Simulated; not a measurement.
**Ir: band-structure calculation**

System: Ir (Im-3m, 1 atom in the cell).
Method: DFT, PBE, all-electron PAW with datasets made for the crystal, scalar-relativistic, no spin polarisation.

It belongs to a series of runs on one base structure; here: datasets made for the crystal in place of LAPW. Figures and captions count atoms from 1; the log counts them from 0 in places.

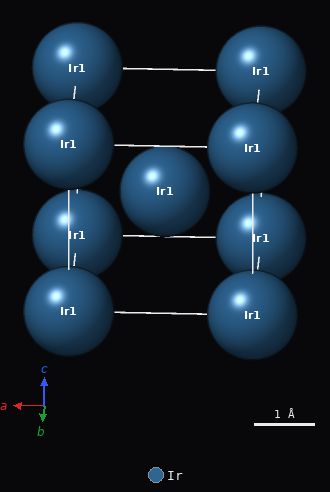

Fig. 1: The structure (spheres-only view of the cell 2 times as large as that of the calculation, set on its symmetry axes, seen at an oblique angle; atoms are numbered from 1 in the order of the input).

**Summary**

| quantity | value |
| --- | --- |
| outcome | converged |
| space group (tolerance 0.01 Å) | Im-3m (229) |
| electrons in bands | 17 |
| free energy | −485025.3655 eV |
| Fermi energy | 29.443 eV |
| pressure | −0.07 GPa |
| field gradient V_zz (10²¹ V/m²) | zero at all sites |
| electronic character | metal |
| largest force (length of the vector) | under 0.001 eV/Å |
| hardware | 1 thread of an x86-64 CPU, shared host |
| wall time | 5 s |
| peak memory | 0.5 GiB |

**Remarks**

Warnings of the run: the field gradients leave out spin–orbit coupling. Spin–orbit coupling is left out, which matters for Ir.

**Input file**
```yaml
crystal:
  lattice:
    - [-1.5555274233, 1.5555274233, 1.5555274233]
    - [1.5555274233, -1.5555274233, 1.5555274233]
    - [1.5555274233, 1.5555274233, -1.5555274233]
  atoms:
    - { symbol: Ir, position: [0.0, 0.0, 0.0] }
kpoints:
  mp_grid: { grid: [19, 19, 19] }
  band_path:
    path:
      - [0.0, 0.0, 0.0]
      - [0.5, -0.5, 0.5]
      - [0.0, 0.0, 0.5]
      - [0.0, 0.0, 0.0]
      - [0.25, 0.25, 0.25]
      - [0.5, -0.5, 0.5]
      - [0.25, 0.25, 0.25]
      - [0.0, 0.0, 0.5]
    npoints: 8
scf:
  occupations: { method: fermi_dirac, width: 0.08 }
hamiltonian:
  xc: pbe
  pseudopotentials: { kind: all_electron, datasets: crystal }
output:
  forces: true
  stress: true
  eigenvalues: true
  efg: { contact_densities: true }
```

**What the program printed**
```
hamiltonian.pseudopotentials.datasets: crystal makes datasets for this crystal and solves the spheres of its atoms anew in each pass: cutoff 300.0 eV, the density's 1200.0 eV; recipe 973108664b18.33, for an error of 0.50 meV an atom under PBE, 0.5 meV for the cell; an energy difference from a run of another recipe may be off by several times the error for the cell, under r2SCAN by more, where some 0.1 meV an atom stays at smaller errors; Ir in spheres of 1.344 Å, 17 of its electrons in bands
Ir: output.efg is read without spin–orbit coupling, which moves field gradients at and beside such atoms by some per cent and up to a factor of two; PAW files take it under magnetization.noncollinear and magnetization.spin_orbit
Engine: dft, x86_64-unknown-linux-gnu
Pseudopotentials: kind: all_electron
Pseudopotential: Ir, paw, valence charge 17, recommended cutoff 300 eV (normal), crystal/all_electron/pbe/scalar/gaussian/Ir, Koelling and Harmon's equation, gaussian nucleus
Functional definition: PBE
  parameter kappa = 0.804
  parameter beta = 0.06672455060314922
  exchange = pbe_x(kappa = kappa, mu = beta*pi^2/3)
  correlation = pbe_c(beta = beta)
Crystal: 1 atoms, lattice volume = 15.055 Å³
Basis set: ecut = 300 eV, 177 PW (Γ), exchange–correlation on 32×32×32 points (8 copies of the dense FFT grid, shifted against one another)
Bands: 13, of which v1, the nominal top of the filled ones, is band 9 counted from 1 (8 counted from 0)
Symmetry: 48 space group operations
Space group: Im-3m (ITA 229), of the structure as read, at distance tolerance 2.5e-5 Å
k-points: 220 of 6859
Non-local potential: Ir, projectors of the file, l = 0: 2, l = 1: 2, l = 2: 2
PAW form: soft (Blöchl's): semilocal exchange-correlation on the pseudo side does not see the compensation charge
PAW one-centre angular grid: Ir, 590 points (default); XC on its mesh's 1809 points in the sphere
Initial density: superposition of atomic densities (neutral atoms: chi_scale 0, normalization atom)
Initial wavefunctions: pseudopotential atomic-orbital guess
Functional: x = pbe(κ = 0.804, μ = 0.2195149727645171), c = pbe(β = 0.06672455060314922)
iter 1 solved again at ethr=9.77e-3 eV; its pass at ethr=1.00e-1 eV (dr2=1.66e0 eV) is discarded
SCF iter   1: F=—  HF=-485025.862843 eV  |F-HF|=—  |Δ(HF+E_count)|=         —  Δρ=1.05e-1  dr2=1.74e0  ethr=9.77e-3  ⟨swp⟩=2.5  Hψ=15192  notcnv=0
preconditioner: auto → none  [metal: Δε(μ)=0.006 eV  Ē_g=13.243 eV  σ=0.080 eV  W_gap=0.02  n_scr=0 (ndim 8)  ℏωp=28.7 eV  f_vac=0.000  D(μ)=2.60/eV (n_scr^D=42)]
iter 2 solved again at ethr=5.41e-5 eV; its pass at ethr=9.77e-3 eV (dr2=9.20e-3 eV) is discarded
SCF iter   2: F=—  HF=-485025.377152 eV  |F-HF|=—  |Δ(HF+E_count)|=   4.86e-1  Δρ=1.30e-2  dr2=9.17e-3  ethr=5.41e-5  ⟨swp⟩=2.1  Hψ=11664  notcnv=0  defer=3
SCF iter   3: F=—  HF=-485025.366036 eV  |F-HF|=—  |Δ(HF+E_count)|=   1.11e-2  Δρ=5.75e-3  dr2=3.11e-3  ethr=5.39e-5  ⟨swp⟩=2.1  Hψ=4923  notcnv=0  defer=2
SCF iter   4: F=—  HF=-485025.365234 eV  |F-HF|=—  |Δ(HF+E_count)|=   8.02e-4  Δρ=9.00e-4  dr2=8.98e-5  ethr=1.83e-5  ⟨swp⟩=2.1  Hψ=6306  notcnv=0
SCF iter   5: F=—  HF=-485025.365513 eV  |F-HF|=—  |Δ(HF+E_count)|=   2.79e-4  Δρ=1.10e-4  dr2=4.34e-7  ethr=5.28e-7  ⟨swp⟩=2.2  Hψ=6294  notcnv=0
SCF iter   6: F=—  HF=-485025.365481 eV  |F-HF|=—  |Δ(HF+E_count)|=   3.15e-5  Δρ=2.20e-5  dr2=1.14e-8  ethr=2.55e-9  ⟨swp⟩=3.0  Hψ=6059  notcnv=0
SCF iter   7: F=-485025.365481 eV  HF=-485025.365481 eV  |F-HF|=5.82e-11  |Δ(HF+E_count)|=   1.22e-8  Δρ=1.04e-6  dr2=2.61e-11  ethr=6.69e-11  ⟨swp⟩=3.0  Hψ=5662  notcnv=0
SCF 1 converged in 7 iterations: F = -485025.365485 eV  dr2 = 2.61e-11
  Residual-converged pass: ⟨swp⟩=2.1  Hψ=4070  notcnv=0  max |occ|·‖R‖ = 3.7e-6 eV (tolerance 3.7e-6 eV)  dr2=2.83e-11  dr2_onsite=7.46e-11  max |Δocc| = 2.6e-8
  greatest PAW one-centre occupation: 0.999 electrons in one spin orbital (limit 2), on the Ir atom at site 0 (counted from 0), in its partial waves of l = 0
NSCF: frozen V_eff on 57 k-points
SCF converged after 7 iterations
Free energy (F): -485025.365485 eV
Harris-Foulkes:  -485025.365485 eV  (|F-HF|=5.82e-11)
Internal energy: -485025.313380 eV  (E = F + TS)
E sigma→0 (E₀):  -485025.339433 eV
Entropy (-TS):   -0.052104 eV (-52.104 meV/atom)
Past the cutoff: the bands carry plane waves up to 1.75 times it, of which those up to 1.5 times it add -0.000209 eV an atom, each by itself; the spheres take 0.000191 eV an atom off the energy for waves past 1.75 times it
By the cutoff:   a pressure is off by up to 0.006 GPa (1.2 times the spheres' own share and the shells' term, over an atom's volume, and 0.004 GPa: a bound that held against runs at twice the plane waves)
Past the cutoffs: a stress includes 0.0007 GPa for waves and charges beyond them, in addition to the slope of what the spheres take
In the spheres:  the bands' charges fall short by 2.2e-7 e at most (sound up to 1e-3)
Fermi energy:    29.442516 eV
--- Per-component energies (eV) ---
  E_band       = -9.709567
  E_kinetic    = 261.044431
  E_local      = -832.008748  (includes V_loc(G=0)·N_el)
  E_nonlocal   = 138.628735
  E_hartree    = 473.624498
  E_xc         = -90.811230
  E_vxc        = -116.672126  (∫ρ·V_xc dr)
  E_paw        = -487282.455445  (= ΣΔE_a)
  E_vpaw       = -5148.622559  (= ΣTr[D̂ρ^β])
  E_ewald      = -2434.007404
  E_smearing   = -0.052104  (= −TS)
  E_closure    = 4740.671782  (closes the sum)
  Σ components = -485025.365485   (vs F -485025.365485, Δ=0.00e0)
  The terms above E_closure are by the made datasets' own strengths, without shells solved beside the bands.
--- Forces (eV/Å), atoms counted from 1 ---
  atom   1  Ir    -0.00000000     0.00000000     0.00000000
  max |Σ_I F_I| component: 8.63e-32 eV/Å
--- Stress (GPa, compression-positive) ---
       -0.070356      -0.000000      -0.000000
       -0.000000      -0.070356       0.000000
       -0.000000      -0.000000      -0.070356
  P = ⅓ Tr σ = -0.0704 GPa (-0.704 kbar)
--- PAW observables at the nuclei: V_zz in 10²¹ V/m², potentials from the cell's mean, atoms counted from 1 ---
  atom   1  Ir V_zz =    -0.000000   η = 0.0000   by run symmetry: forbidden
            electrostatic potential = -15796.220115 V   contact ρ = 11159890.883341 e/Å³
--- Band table (eV; the first three rows and the last of 220) ---
  k-point 0: bands = ["-62.8326", "-19.3843", "-19.3843", "-19.3843", "19.2179", "26.0517", "26.0517", "26.0517", "28.9512", "28.9512", "45.6766"]
  k-point 1: bands = ["-62.8312", "-19.4025", "-19.3905", "-19.3843", "19.3411", "25.9957", "26.0486", "26.1581", "28.8729", "28.9546", "45.7520"]
  k-point 2: bands = ["-62.8269", "-19.4550", "-19.4083", "-19.3841", "19.7006", "25.8373", "26.0293", "26.4733", "28.6849", "28.9668", "45.9172"]
  k-point 219: bands = ["-62.7361", "-19.8587", "-19.8559", "-19.8559", "22.8190", "22.8330", "30.7782", "30.7782", "30.8792", "36.8420", "37.3793"]
```

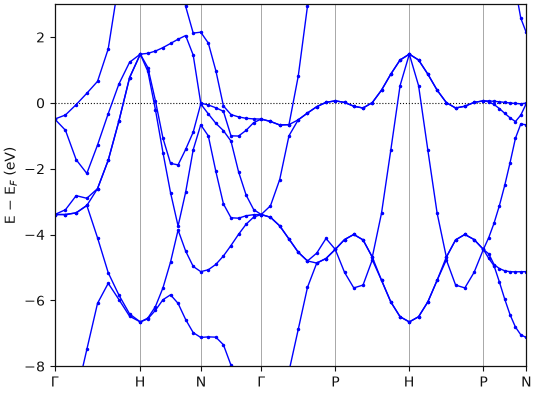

Fig. 2: Band structure along Γ–H–N–Γ–P–H–P–N, with energies from the Fermi level. Bands cross the Fermi level: a metal at this level of theory.
